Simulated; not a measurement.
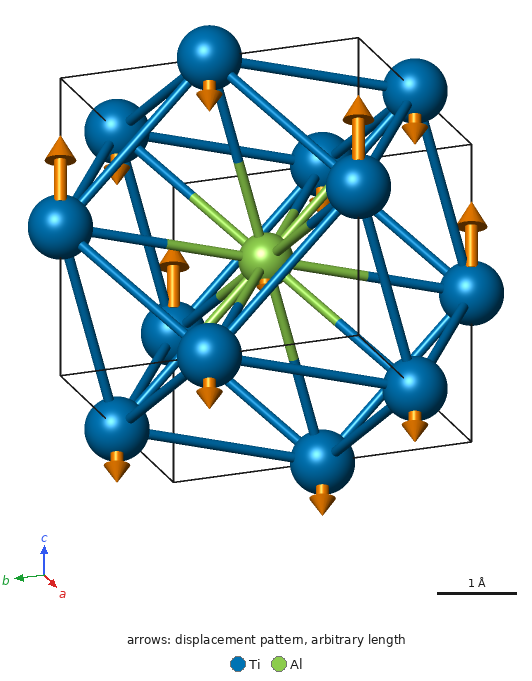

One vibrational mode of crystalline Ti$_{3}$Al (a generated structure) at the zone centre. The orange arrows are the displacements of the atoms (eigenvector over the root of the mass), of arbitrary overall length and sign. A ball-and-stick model of the cell of the calculation, seen from a free direction.

All numbers below come from DFT PBE, scalar-relativistic, plane waves, PAW.

Input file:
```yaml
crystal:
  lattice:
    - [4.0581244817, 0.0, 0.0]
    - [0.0, 4.0581244817, 0.0]
    - [0.0, 0.0, 4.0581244817]
  atoms:
    - { symbol: Ti, position: [0.0, 0.5, 0.0] }
    - { symbol: Ti, position: [0.0, 0.0, 0.5] }
    - { symbol: Ti, position: [0.5, 0.0, 0.0] }
    - { symbol: Al, position: [0.5, 0.5, 0.5] }
basis:
  ecutwfc: 420
kpoints:
  mp_grid: { grid: [12, 12, 12] }
hamiltonian:
  xc: pbe
scf:
  occupations: { method: fermi_dirac, width: 0.15 }
output:
  eigenvalues: true
phonons:
  method: dfpt
  eigenvectors: true
  qmesh: [2, 2, 2]
  temperatures: { t_max: 1000, t_step: 100 }
  qpath:
    path:
      - [[0.0, 0.0, 0.0], [0.0, 0.5, 0.0], [0.5, 0.5, 0.0], [0.0, 0.0, 0.0], [0.5, 0.5, 0.5], [0.0, 0.5, 0.0]]
      - [[0.5, 0.5, 0.5], [0.5, 0.5, 0.0]]
    npoints: 8
```

Command:
```bash
dft run input.yaml --threads 1 --pin off --max-ram 2560MiB --backend cpu --events-out ev --progress --plain --runs-dir out
```

The frequencies depend somewhat on the k-mesh and the smearing.

What mode is this, and where does it lie in the spectrum?

Answer. This is the T₁u mode (triply degenerate; one member of the set is drawn) at 218 cm⁻¹, the lowest optical level, infrared-active by symmetry. All motion is along c; the kinetic energy is shared as Ti 98 %, Al 2 %. In this calculation the crystal has no gap, so free carriers would screen its infrared response.

The PBE phonon run behind this took 7.6 min of wall time on one thread of Intel Xeon Platinum 8559C (Emerald Rapids), with a peak memory of 1.7 GiB. The host was shared, so the time is rough. The program was a development build.
